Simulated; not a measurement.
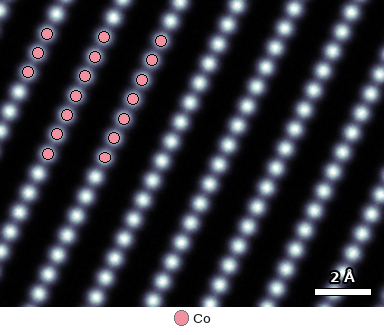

Z-contrast image of Co (Im-3m, No. 229) along [211]. Simulation: incoherent imaging, intensity Z^1.7 per atom, probe width 0.50 Å, thin sample. Shot noise was added. Model: the end point of a relaxation with the program, DFT, PBEsol, plane waves (420 eV) with PAW, scalar-relativistic; the starting structure was generated, so it need not be a known form of this composition.

Coloured dots in one corner mark the columns of the model.

Q: What can be read from this image?

A: The columns repeat on a rectangular net of 0.79 × 1.93 Å (plane group p2mm). All columns are alike (Co). The shortest distance between visible columns is 0.79 Å in projection. Along the beam the structure repeats every 6.69 Å (by the cell; the image doesn't show it).

Time and hardware: the PBEsol relaxation behind this (2 atoms in its input) took 9.6 s of wall time on 2 threads of Arm Neoverse V2. The host was shared, so the time is rough. The program was a development build.
